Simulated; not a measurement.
GaP (space group P6_3/mmc, No. 194). Coordinates: the end point of a relaxation with DFT PBE, scalar-relativistic, plane waves, PAW; the starting structure was generated, so it need not be a known form of this composition.

```cif
data_structure
_symmetry_space_group_name_H-M 'P6_3/mmc'
_symmetry_Int_Tables_number 194
_cell_length_a 3.6186
_cell_length_b 3.6186
_cell_length_c 6.1203
_cell_angle_alpha 90.000
_cell_angle_beta 90.000
_cell_angle_gamma 120.000
_cell_volume 69.40
loop_
_atom_site_label
_atom_site_type_symbol
_atom_site_symmetry_multiplicity
_atom_site_Wyckoff_symbol
_atom_site_fract_x
_atom_site_fract_y
_atom_site_fract_z
_atom_site_occupancy
Ga1 Ga 2 a 0.00000 0.00000 0.00000 1
P1 P 2 c 0.33333 0.66667 0.25000 1
```

Describe the stacking along c, with columns A (0, 0), B (1/3, 2/3), C (2/3, 1/3) of the hexagonal mesh.

Ga(A) – P(B) – Ga(A) – P(C) (four layers in 6.12 Å).

P layers alone: BC, the hexagonal close-packed type.

Ga: two octahedral sites, counted in one hexagonal cell.

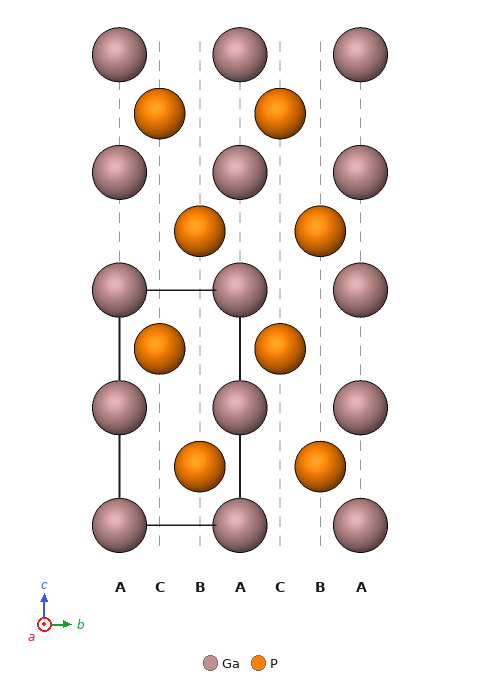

The picture looks along a close-packed row of the hexagonal mesh; c points upwards. The dashed lines mark the three columns A (0, 0), B (1/3, 2/3) and C (2/3, 1/3). The sequence starts with the first layer at or above the cell's origin.

Time and hardware: the PBE cell relaxation behind this (4 atoms in its input) took 57 s (wall time) on one thread of Arm Neoverse V1, with a peak memory of 0.45 GiB. The command was `dft run input.yaml --threads 1 --pin off --max-ram 2048MiB --backend cpu --events-out ev --progress --plain --runs-dir out`. The host was shared, and the program was a development build.
